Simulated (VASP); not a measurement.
Single-point calculation, with input and output: SiC3

- system: SiC3 (R3m, 4 atoms in the cell)
- method: DFT, plane waves, PAW, settings varied from a PBE run (VASP 6.6.1)

The structure was built on a prototype by a generator. The geometry comes from this level: r2SCAN (a point of a series of strains).

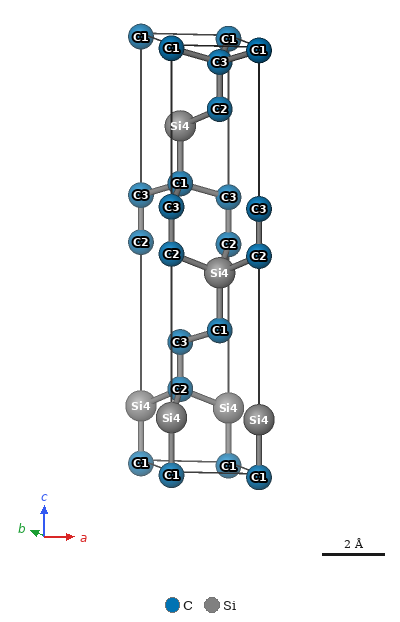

**Figure 1.** The structure as given in the input (ball-and-stick view of the cell 3 times as large as that of the calculation, set on its symmetry axes, seen slightly off an axis; atoms are numbered from 1 in the order of the input). Near neighbours in the crystal (not all of them lie inside the picture): C has 3 C at 1.74 Å and 1 Si at 1.88 Å; C has 1 C at 1.54 Å and 3 Si at 1.80 Å; C has 4 C at 1.54 to 1.74 Å; Si has 4 C at 1.80 to 1.88 Å.

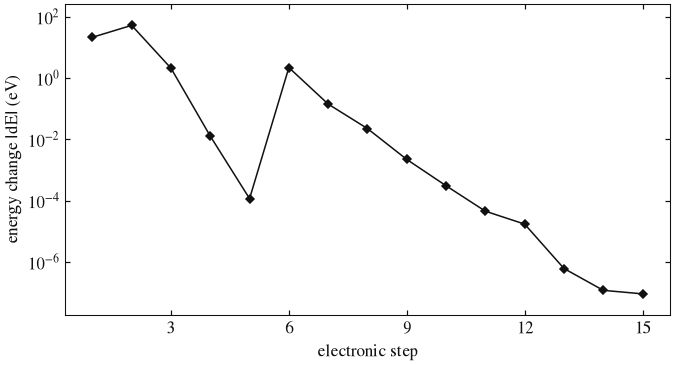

**Figure 2.** Convergence of the self-consistent field: energy change |dE| against the electronic step. It takes 15 electronic steps. The density is held fixed in the first few steps, and dE rises again when its update begins.

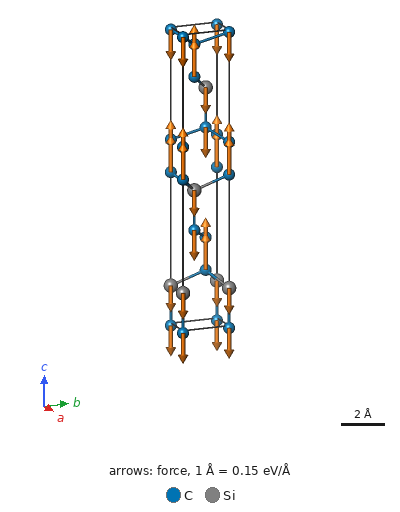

**Figure 3.** Forces on the atoms as orange arrows (ball-and-stick view of the cell 3 times as large as that of the calculation, set on its symmetry axes, seen slightly off an axis). The largest act on C2 (0.27 eV/Å); C1 (0.22 eV/Å); Si4 (0.19 eV/Å); C3 (0.14 eV/Å). Atoms are counted from 1 in the order of the input and aren't labelled in the picture. The geometry is not a stationary point of this energy.

These pictures come from the run below.

## INCAR
```
ENCUT = 520.000000
EDIFF = 1.00e-07
GGA = PE
PREC = Accurate
IBRION = -1
ISIF = 2
NBANDS = 16
NELM = 120
NSW = 0
LASPH = .TRUE.
LCHARG = .FALSE.
LWAVE = .FALSE.
LREAL = .FALSE.
ISMEAR = -5
SIGMA = 0.2
```

## KPOINTS
```
KPOINTS created by Atomic Simulation Environment
0
Monkhorst-Pack
10 10 10
0 0 0
```

## POSCAR
```
C  Si
 1.0000000000000000
     1.4387886198946001    0.8306849970031174    4.6550861549000002
    -1.4387886198946001    0.8306849970031174    4.6550861549000002
     0.0000000000000000   -1.6613699940062354    4.6550861549000002
 C   Si
   3   1
Cartesian
  1.4387886198945998  0.8306849970031169  4.7664882233418338
 -0.0000000000000000 -0.0000000000000003  6.8365847026714519
  0.0000000000000001 -0.0000000000000003  5.2972643265726633
 -0.0000000000000001 -0.0000000000000005 12.1939512141425208
```

Run as:
```bash
mpirun -np 1 vasp_std
```

## OSZICAR
```
N       E                     dE             d eps       ncg     rms          rms(c)
DAV:   1     0.215124061762E+02    0.21512E+02   -0.74677E+03  3528   0.922E+02
DAV:   2    -0.312639048602E+02   -0.52776E+02   -0.47830E+02  4960   0.161E+02
DAV:   3    -0.333758986493E+02   -0.21120E+01   -0.21018E+01  4392   0.293E+01
DAV:   4    -0.333887025344E+02   -0.12804E-01   -0.12801E-01  4504   0.278E+00
DAV:   5    -0.333888189887E+02   -0.11645E-03   -0.11645E-03  4352   0.247E-01    0.106E+01
DAV:   6    -0.311815392965E+02    0.22073E+01   -0.30213E+00  4504   0.142E+01    0.489E+00
DAV:   7    -0.310392641378E+02    0.14228E+00   -0.10494E+00  4768   0.693E+00    0.252E+00
DAV:   8    -0.310167383881E+02    0.22526E-01   -0.82758E-02  4488   0.211E+00    0.487E-01
DAV:   9    -0.310145203602E+02    0.22180E-02   -0.15933E-02  4552   0.107E+00    0.159E-01
DAV:  10    -0.310148270295E+02   -0.30667E-03   -0.20134E-03  4584   0.312E-01    0.586E-02
DAV:  11    -0.310148722753E+02   -0.45246E-04   -0.10335E-04  4720   0.806E-02    0.255E-02
DAV:  12    -0.310148894225E+02   -0.17147E-04   -0.28809E-05  4744   0.443E-02    0.830E-03
DAV:  13    -0.310148900327E+02   -0.61019E-06   -0.21425E-06  4600   0.103E-02    0.491E-03
DAV:  14    -0.310148901510E+02   -0.11829E-06   -0.14666E-07  4104   0.386E-03    0.238E-03
DAV:  15    -0.310148902417E+02   -0.90713E-07   -0.18124E-07  3072   0.314E-03
   1 F= -.31014890E+02 E0= -.31014890E+02  d E =0.000000E+00
```

## Parts of OUTCAR
```
k-points           NKPTS =    110   k-points in BZ     NKDIM =    110   number of bands    NBANDS=     16

   NELECT =      16.0000    total number of electrons

   dimension x,y,z NGX =    40 NGY =   40 NGZ =   40
   dimension x,y,z NGXF=    80 NGYF=   80 NGZF=   80

  energy-cutoff  :      520.00
  volume of cell :       33.38
      direct lattice vectors                 reciprocal lattice vectors
     1.438788620  0.830684997  4.655086155     0.347514564  0.200637627  0.071606265
    -1.438788620  0.830684997  4.655086155    -0.347514564  0.200637627  0.071606265
     0.000000000 -1.661369994  4.655086155     0.000000000 -0.401275254  0.071606265

 k-points in reciprocal lattice and weights: KPOINTS created by Atomic Simulation Env
   0.05000000  0.05000000  0.05000000       0.002
   0.15000000  0.05000000  0.05000000       0.006
   0.25000000  0.05000000  0.05000000       0.006
   0.35000000  0.05000000  0.05000000       0.006
   0.45000000  0.05000000  0.05000000       0.006
  -0.45000000  0.05000000  0.05000000       0.006
  -0.35000000  0.05000000  0.05000000       0.006
  -0.25000000  0.05000000  0.05000000       0.006
  -0.15000000  0.05000000  0.05000000       0.006
  -0.05000000  0.05000000  0.05000000       0.006
   0.15000000  0.15000000  0.05000000       0.006
   0.25000000  0.15000000  0.05000000       0.012
   0.35000000  0.15000000  0.05000000       0.012
   0.45000000  0.15000000  0.05000000       0.012
  -0.45000000  0.15000000  0.05000000       0.012
  -0.35000000  0.15000000  0.05000000       0.012
  -0.25000000  0.15000000  0.05000000       0.012
  -0.15000000  0.15000000  0.05000000       0.012
  -0.05000000  0.15000000  0.05000000       0.012
   0.25000000  0.25000000  0.05000000       0.006
   0.35000000  0.25000000  0.05000000       0.012
   0.45000000  0.25000000  0.05000000       0.012
  -0.45000000  0.25000000  0.05000000       0.012
  -0.35000000  0.25000000  0.05000000       0.012
  -0.25000000  0.25000000  0.05000000       0.012
  -0.15000000  0.25000000  0.05000000       0.012
  -0.05000000  0.25000000  0.05000000       0.012
   0.35000000  0.35000000  0.05000000       0.006
   0.45000000  0.35000000  0.05000000       0.012
  -0.45000000  0.35000000  0.05000000       0.012
  -0.35000000  0.35000000  0.05000000       0.012
  -0.25000000  0.35000000  0.05000000       0.012
  -0.15000000  0.35000000  0.05000000       0.012
  -0.05000000  0.35000000  0.05000000       0.012
   0.45000000  0.45000000  0.05000000       0.006
  -0.45000000  0.45000000  0.05000000       0.012
  -0.35000000  0.45000000  0.05000000       0.012
  -0.25000000  0.45000000  0.05000000       0.012
  -0.15000000  0.45000000  0.05000000       0.012
  -0.05000000  0.45000000  0.05000000       0.012
  -0.45000000 -0.45000000  0.05000000       0.006
  -0.35000000 -0.45000000  0.05000000       0.012
  -0.25000000 -0.45000000  0.05000000       0.012
  -0.15000000 -0.45000000  0.05000000       0.012
  -0.35000000 -0.35000000  0.05000000       0.006
  -0.25000000 -0.35000000  0.05000000       0.012
  -0.15000000 -0.35000000  0.05000000       0.012
  -0.25000000 -0.25000000  0.05000000       0.006
  -0.15000000 -0.25000000  0.05000000       0.012
  -0.15000000 -0.15000000  0.05000000       0.006
   0.15000000  0.15000000  0.15000000       0.002
   0.25000000  0.15000000  0.15000000       0.006
   0.35000000  0.15000000  0.15000000       0.006
   0.45000000  0.15000000  0.15000000       0.006
  -0.45000000  0.15000000  0.15000000       0.006
  -0.35000000  0.15000000  0.15000000       0.006
  -0.25000000  0.15000000  0.15000000       0.006
  -0.15000000  0.15000000  0.15000000       0.006
   0.25000000  0.25000000  0.15000000       0.006
   0.35000000  0.25000000  0.15000000       0.012
   0.45000000  0.25000000  0.15000000       0.012
  -0.45000000  0.25000000  0.15000000       0.012
  -0.35000000  0.25000000  0.15000000       0.012
  -0.25000000  0.25000000  0.15000000       0.012
  -0.15000000  0.25000000  0.15000000       0.012
   0.35000000  0.35000000  0.15000000       0.006
   0.45000000  0.35000000  0.15000000       0.012
  -0.45000000  0.35000000  0.15000000       0.012
  -0.35000000  0.35000000  0.15000000       0.012
  -0.25000000  0.35000000  0.15000000       0.012
  -0.15000000  0.35000000  0.15000000       0.012
   0.45000000  0.45000000  0.15000000       0.006
  -0.45000000  0.45000000  0.15000000       0.012
  -0.35000000  0.45000000  0.15000000       0.012
  -0.25000000  0.45000000  0.15000000       0.012
  -0.15000000  0.45000000  0.15000000       0.012
  -0.45000000 -0.45000000  0.15000000       0.006
  -0.35000000 -0.45000000  0.15000000       0.012
  -0.25000000 -0.45000000  0.15000000       0.012
  -0.35000000 -0.35000000  0.15000000       0.006
  -0.25000000 -0.35000000  0.15000000       0.012
  -0.25000000 -0.25000000  0.15000000       0.006
   0.25000000  0.25000000  0.25000000       0.002
   0.35000000  0.25000000  0.25000000       0.006
   0.45000000  0.25000000  0.25000000       0.006
  -0.45000000  0.25000000  0.25000000       0.006
  -0.35000000  0.25000000  0.25000000       0.006
  -0.25000000  0.25000000  0.25000000       0.006
   0.35000000  0.35000000  0.25000000       0.006
   0.45000000  0.35000000  0.25000000       0.012
  -0.45000000  0.35000000  0.25000000       0.012
  -0.35000000  0.35000000  0.25000000       0.012
  -0.25000000  0.35000000  0.25000000       0.012
   0.45000000  0.45000000  0.25000000       0.006
  -0.45000000  0.45000000  0.25000000       0.012
  -0.35000000  0.45000000  0.25000000       0.012
  -0.25000000  0.45000000  0.25000000       0.012
  -0.45000000 -0.45000000  0.25000000       0.006
  -0.35000000 -0.45000000  0.25000000       0.012
  -0.35000000 -0.35000000  0.25000000       0.006
   0.35000000  0.35000000  0.35000000       0.002
   0.45000000  0.35000000  0.35000000       0.006
  -0.45000000  0.35000000  0.35000000       0.006
  -0.35000000  0.35000000  0.35000000       0.006
   0.45000000  0.45000000  0.35000000       0.006
  -0.45000000  0.45000000  0.35000000       0.012
  -0.35000000  0.45000000  0.35000000       0.012
  -0.45000000 -0.45000000  0.35000000       0.006
   0.45000000  0.45000000  0.45000000       0.002
  -0.45000000  0.45000000  0.45000000       0.006

 E-fermi :   8.7435

 k-point     1 :       0.0500    0.0500    0.0500
  band No.  band energies     occupation
      1      -9.3987      2.00000
      2      -4.7437      2.00000
      3      -2.1706      2.00000
      4       5.8941      2.00000
      5       5.8941      2.00000
      6       7.7657      2.00000
      7       8.6636      2.00000
      8       8.6636      2.00000
      9      12.0689      0.00000
     10      13.2804      0.00000
     11      13.2804      0.00000
     12      13.9543      0.00000
     13      16.6957      0.00000
     14      17.0093      0.00000
     15      17.0093      0.00000
     16      21.4923      0.00000

 k-point     2 :       0.1500    0.0500    0.0500
  band No.  band energies     occupation
      1      -9.1896      2.00000
      2      -4.7243      2.00000
      3      -1.8246      2.00000
      4       4.9142      2.00000
      5       5.6706      2.00000
      6       7.3985      2.00000
      7       7.9058      2.00000
      8       8.2334      2.00000
      9      12.6250      0.00000
     10      13.2922      0.00000
     11      13.8880      0.00000
     12      14.2172      0.00000
     13      16.4462      0.00000
     14      17.4327      0.00000
     15      17.5384      0.00000
     16      21.8767      0.00000

 k-point     3 :       0.2500    0.0500    0.0500
  band No.  band energies     occupation
      1      -8.6022      2.00000
      2      -4.4135      2.00000
      3      -1.1673      2.00000
      4       2.9922      2.00000
      5       5.1042      2.00000
      6       5.9201      2.00000
      7       6.8374      2.00000
      8       7.4976      2.00000
      9      12.4549      0.00000
     10      13.6222      0.00000
     11      15.0985      0.00000
     12      15.1221      0.00000
     13      16.3005      0.00000
     14      18.3131      0.00000
     15      18.7535      0.00000
     16      21.0911      0.00000

 k-point     4 :       0.3500    0.0500    0.0500
  band No.  band energies     occupation
      1      -7.6666      2.00000
      2      -3.8804      2.00000
      3      -0.6255      2.00000
      4       1.4113      2.00000
      5       3.9321      2.00000
      6       4.5087      2.00000
      7       5.7374      2.00000
      8       6.8294      2.00000
      9      12.0958      0.00000
     10      13.2634      0.00000
     11      15.6406      0.00000
     12      16.3367      0.00000
     13      16.8035      0.00000
     14      18.7164      0.00000
     15      19.6568      0.00000
     16      20.7307      0.00000

 k-point     5 :       0.4500    0.0500    0.0500
  band No.  band energies     occupation
      1      -6.4804      2.00000
      2      -3.5795      2.00000
      3      -1.1334      2.00000
      4       1.6174      2.00000
      5       2.2431      2.00000
      6       4.0838      2.00000
      7       4.4676      2.00000
      8       6.3999      2.00000
      9      11.8673      0.00000
     10      12.9505      0.00000
     11      15.1624      0.00000
     12      17.1405      0.00000
     13      17.3847      0.00000
     14      19.0629      0.00000
     15      19.8020      0.00000
     16      20.6452      0.00000

 [... the levels of 104 k-points are left out ...]

 k-point   110 :      -0.4500    0.4500    0.4500
  band No.  band energies     occupation
      1      -8.4744      2.00000
      2      -6.8748      2.00000
      3       1.9217      2.00000
      4       4.1157      2.00000
      5       5.0610      2.00000
      6       5.6627      2.00000
      7       7.5679      2.00000
      8       8.1451      2.00000
      9      12.6826      0.00000
     10      13.4094      0.00000
     11      14.2131      0.00000
     12      14.8218      0.00000
     13      17.0821      0.00000
     14      17.9858      0.00000
     15      18.1760      0.00000
     16      20.4141      0.00000

  Total       -1.5193766     -1.5193766      0.7936152      0.0000000     -0.0000000      0.0000000
  in kB      -72.9228570    -72.9228570     38.0897601      0.0000000     -0.0000000      0.0000000
  external PRESSURE =     -35.9186513 kB  Pullay stress =       0.0000000 kB

 POSITION                                       TOTAL-FORCE (eV/Angst)
 -----------------------------------------------------------------------------------
      0.00000     -0.00000      0.11140         0.000000     -0.000000      0.219633
      0.00000     -0.00000      6.83658         0.000000      0.000000     -0.269343
      0.00000     -0.00000      5.29726         0.000000      0.000000     -0.140820
      0.00000     -0.00000     12.19395         0.000000     -0.000000      0.190530
 -----------------------------------------------------------------------------------
    total drift:                               -0.000000     -0.000000      0.000010

  FREE ENERGIE OF THE ION-ELECTRON SYSTEM (eV)
  ---------------------------------------------------
  free  energy   TOTEN  =       -31.0148902417 eV

  energy  without entropy=      -31.0148902417  energy(sigma->0) =      -31.01489024
```

## Summary

```csv
quantity,value
outcome,converged
space group (tolerance 0.01 Å),R3m (160)
electrons treated,16
free energy,−31.0149 eV
Fermi energy,8.743 eV
band gap,1.76 eV
pressure,−3.59 GPa
largest force (length of the vector),0.269 eV/Å
hardware,"1 CPU thread, shared host"
wall time,2.9 min
peak memory,0.23 GiB
```

## Notes

Settings noted for this run: ISMEAR = -5; SIGMA = 0.2.

Hardware: one MPI rank of Intel Xeon Platinum 8488C. The machine was shared with other jobs.
